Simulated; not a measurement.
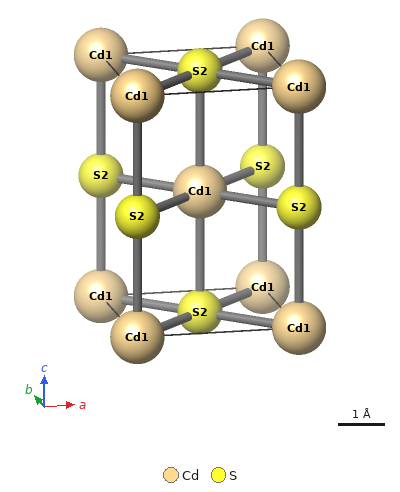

The input geometry of the first run (ball-and-stick view of the cell 2 times as large as that of the calculation, set on its symmetry axes, seen slightly off an axis; atoms are numbered from 1 in the order of the input). Near neighbours in the crystal (not all of them lie inside the picture): Cd has 6 S at 2.56 to 2.73 Å; S has 6 Cd at 2.56 to 2.73 Å.

## Two runs on CdS

System: CdS (I4/mmm, 2 atoms in the cell).
Method of the first run: DFT, PBE, plane waves, PAW, no spin polarisation.

The structure was built on a prototype by a generator. The geometry comes from this level: r2SCAN (a point of a series of strains). Text and figures count atoms from 1; the logs count them from 0 in places.

## Input, the first run
```yaml
crystal:
  lattice:
    - [0.0, 2.5639879845, 2.7267765442]
    - [2.5639879845, 0.0, 2.7267765442]
    - [2.5639879845, 2.5639879845, 0.0]
  atoms:
    - { symbol: Cd, position: [0.0, 0.0, 0.0] }
    - { symbol: S, position: [0.5, 0.5, 0.5] }
kpoints:
  mp_grid: { grid: [8, 8, 8] }
  band_path:
    path:
      - [0.0, 0.0, 0.0]
      - [0.5, 0.0, 0.5]
      - [0.625, 0.25, 0.625]
      - [0.375, 0.375, 0.75]
      - [0.5, 0.5, 0.5]
      - [0.5, 0.25, 0.75]
    npoints: 1
hamiltonian:
  xc: pbe
scf:
  occupations: { method: fermi_dirac, width: 0.02 }
  n_extra_bands: 4
output:
  forces: true
  stress: true
  eigenvalues: true
```

Hardware: 4 threads of an Arm (aarch64) CPU, shared host.

## Output, shortened to warnings, some set-up lines, iterations and results (the first run)
```
Basis set: ecut = 420 eV, 709 PW (Γ), exchange–correlation on 54×54×50 points (8 copies of the dense FFT grid, shifted against one another)
Symmetry: 16 space group operations
k-points: 59 of 512
Initial density: superposition of atomic densities (neutral atoms: chi_scale 0, normalization atom), corrected by the library's trained network
[...]
SCF iter   1: F=—  HF=-9157.286975 eV  |F-HF|=—  |Δ(HF+E_count)|=         —  Δρ=1.28e-3  dr2=6.84e-4  ethr=1.77e-3  ⟨swp⟩=5.4  Hψ=4931  notcnv=0
SCF iter   2: F=—  HF=-9157.287350 eV  |F-HF|=—  |Δ(HF+E_count)|=   3.75e-4  Δρ=4.28e-4  dr2=5.46e-5  ethr=2.63e-6  ⟨swp⟩=2.1  Hψ=2170  notcnv=0
SCF iter   3: F=—  HF=-9157.287381 eV  |F-HF|=—  |Δ(HF+E_count)|=   3.08e-5  Δρ=1.95e-4  dr2=8.36e-6  ethr=2.10e-7  ⟨swp⟩=2.5  Hψ=1479  notcnv=0
SCF iter   4: F=—  HF=-9157.287403 eV  |F-HF|=—  |Δ(HF+E_count)|=   2.26e-5  Δρ=1.07e-4  dr2=2.46e-6  ethr=3.22e-8  ⟨swp⟩=2.0  Hψ=1468  notcnv=0
SCF iter   5: F=-9157.287405 eV  HF=-9157.287405 eV  |F-HF|=2.73e-8  |Δ(HF+E_count)|=   1.58e-6  Δρ=1.82e-5  dr2=7.64e-8  ethr=9.48e-9  ⟨swp⟩=2.8  Hψ=2018  notcnv=0
SCF iter   6: F=-9157.287405 eV  HF=-9157.287405 eV  |F-HF|=1.12e-9  |Δ(HF+E_count)|=   4.93e-8  Δρ=1.45e-6  dr2=3.81e-10  ethr=2.94e-10  ⟨swp⟩=2.0  Hψ=3531  notcnv=0
SCF 1 converged in 6 iterations: F = -9157.287405 eV  dr2 = 3.81e-10
NSCF: frozen V_eff on 6 k-points
SCF converged after 6 iterations
Free energy (F): -9157.287405 eV
Harris-Foulkes:  -9157.287405 eV  (|F-HF|=1.12e-9)
Internal energy: -9157.287097 eV  (E = F + TS)
E sigma→0 (E₀):  -9157.287251 eV
Entropy (-TS):   -0.000308 eV (-0.154 meV/atom)
Fermi energy:    12.318359 eV
--- Per-component energies (eV) ---
  E_band       = -387.929753
  E_kinetic    = 615.943772
  E_local      = -3329.562387  (includes V_loc(G=0)·N_el)
  E_nonlocal   = 63.140924
  E_hartree    = 1560.156131
  E_xc         = -275.699857
  E_vxc        = -311.643006  (∫ρ·V_xc dr)
  E_paw        = -4684.386331  (= ΣΔE_a)
  E_vpaw       = -546.120605  (= ΣTr[D̂ρ^β])
  E_aug_tail   = 0.000015  (compensation charges beyond the density's cutoff)
  E_ewald      = -3106.879363
  E_smearing   = -0.000308  (= −TS)
  E_closure    = 0.000000  (closes the sum)
  Σ components = -9157.287405   (vs F -9157.287405, Δ=0.00e0)
--- Forces (eV/Å), atoms counted from 1 ---
  atom   1  Cd    -0.00000000     0.00000000    -0.00000000
  atom   2  S      0.00000000    -0.00000000    -0.00000000
  max |Σ_I F_I| component: 2.37e-30 eV/Å
--- Stress (GPa, compression-positive) ---
       18.774480       0.000000       0.000000
        0.000000      18.774480       0.000000
        0.000000       0.000000       9.253029
  P = ⅓ Tr σ = 15.6007 GPa (156.007 kbar)
```

The input of the second run differs as follows (lines with − go, lines with + come):
```diff
-  xc: pbe
+  xc: r2scan
```

How does the second run compare with the first run?

The total energies belong to different methods, so their difference says nothing on which is more stable or more accurate. A gap of 0.36 eV opens on the mesh, where the first run has none. The pressure goes from 15.60 to 14.32 GPa. The functional changes from PBE to r2SCAN. The number of SCF iterations is the same. The default cutoff goes from 420 to 500 eV with the change. The plane waves at Γ go from 709 to 909.

## Output, shortened to warnings, some set-up lines, iterations and results (the second run)
```
Basis set: ecut = 500 eV, 909 PW (Γ), exchange–correlation on 120×120×108 points (64 copies of the dense FFT grid, shifted against one another)
Symmetry: 16 space group operations
k-points: 59 of 512
Initial density: superposition of atomic densities (neutral atoms: chi_scale 0, normalization atom), corrected by the library's trained network
[...]
SCF iter   1: F=—  HF=-9175.208145 eV  |F-HF|=—  |Δ(HF+E_count)|=         —  Δρ=8.00e-3  dr2=1.24e-2  dr2_τ=1.96e-2  ethr=1.77e-3  ⟨swp⟩=5.6  Hψ=5140  notcnv=0
SCF iter   2: F=—  HF=-9175.231138 eV  |F-HF|=—  |Δ(HF+E_count)|=   2.30e-2  Δρ=4.09e-3  dr2=2.63e-3  dr2_τ=4.96e-4  ethr=4.75e-5  ⟨swp⟩=2.3  Hψ=2263  notcnv=0
SCF iter   3: F=—  HF=-9175.232585 eV  |F-HF|=—  |Δ(HF+E_count)|=   1.45e-3  Δρ=1.41e-3  dr2=6.33e-4  dr2_τ=2.45e-5  ethr=1.01e-5  ⟨swp⟩=2.0  Hψ=1756  notcnv=0
SCF iter   4: F=—  HF=-9175.232409 eV  |F-HF|=—  |Δ(HF+E_count)|=   1.76e-4  Δρ=1.74e-4  dr2=5.00e-6  dr2_τ=1.68e-6  ethr=2.43e-6  ⟨swp⟩=2.0  Hψ=1633  notcnv=0
SCF iter   5: F=—  HF=-9175.232396 eV  |F-HF|=—  |Δ(HF+E_count)|=   1.31e-5  Δρ=3.93e-5  dr2=3.20e-7  dr2_τ=4.02e-8  ethr=1.92e-8  ⟨swp⟩=2.5  Hψ=1748  notcnv=0
SCF iter   6: F=-9175.232396 eV  HF=-9175.232396 eV  |F-HF|=2.37e-8  |Δ(HF+E_count)|=   3.03e-7  Δρ=1.35e-5  dr2=6.91e-8  dr2_τ=2.07e-9  ethr=3.85e-10  ⟨swp⟩=5.0  Hψ=4305  …
SCF 1 converged in 6 iterations: F = -9175.232396 eV  dr2 = 6.91e-8
NSCF: frozen V_eff on 6 k-points
SCF converged after 6 iterations
Free energy (F): -9175.232396 eV
Harris-Foulkes:  -9175.232396 eV  (|F-HF|=2.37e-8)
Internal energy: -9175.232396 eV  (E = F + TS)
E sigma→0 (E₀):  -9175.232396 eV
Entropy (-TS):   -0.000001 eV (-0.000 meV/atom)
Fermi energy:    12.275786 eV
--- Per-component energies (eV) ---
  E_band       = -414.703406
  E_kinetic    = 616.751846
  E_local      = -3333.070721  (includes V_loc(G=0)·N_el)
  E_nonlocal   = 64.236395
  E_hartree    = 1563.216960
  E_xc         = -262.162677
  E_vxc        = -342.684300  (∫ρ·V_xc dr)
  E_paw        = -4716.650306  (= ΣΔE_a)
  E_vpaw       = -567.750496  (= ΣTr[D̂ρ^β])
  E_aug_tail   = 0.000007  (compensation charges beyond the density's cutoff)
  E_vtau       = 21.377070  (kinetic-family band-sum trace: ∫τ·v_τ [+ j·A + Jᵃ·Aᵃ] dr)
  E_ewald      = -3106.879363
  E_core_change = -0.674537  (= ΣΔE_core)
  E_smearing   = -0.000001  (= −TS)
  E_closure    = 0.000000  (closes the sum)
  Σ components = -9175.232396   (vs F -9175.232396, Δ=0.00e0)
--- Forces (eV/Å), atoms counted from 1 ---
  atom   1  Cd    -0.00000000     0.00000000     0.00000000
  atom   2  S      0.00000000     0.00000000    -0.00000000
  max |Σ_I F_I| component: 1.58e-30 eV/Å
--- Stress (GPa, compression-positive) ---
       17.655668       0.000000       0.000000
        0.000000      17.655668       0.000000
        0.000000       0.000000       7.654113
  P = ⅓ Tr σ = 14.3218 GPa (143.218 kbar)
```

## The two runs side by side

| quantity | the first run | the second run |
| --- | --- | --- |
| outcome | converged | converged |
| free energy per atom (eV) | −4578.6437 | −4587.6162 |
| gap on the mesh (eV) | 0.00 | 0.36 |
| pressure (GPa) | 15.60 | 14.32 |
| largest force (eV/Å) | 0.000 | 0.000 |
| SCF iterations | 6 | 6 |
| irreducible k-points | 59 | 59 |
| plane waves at Γ | 709 | 909 |
| wall time (shared host) | 0.84 s | 1.9 s |
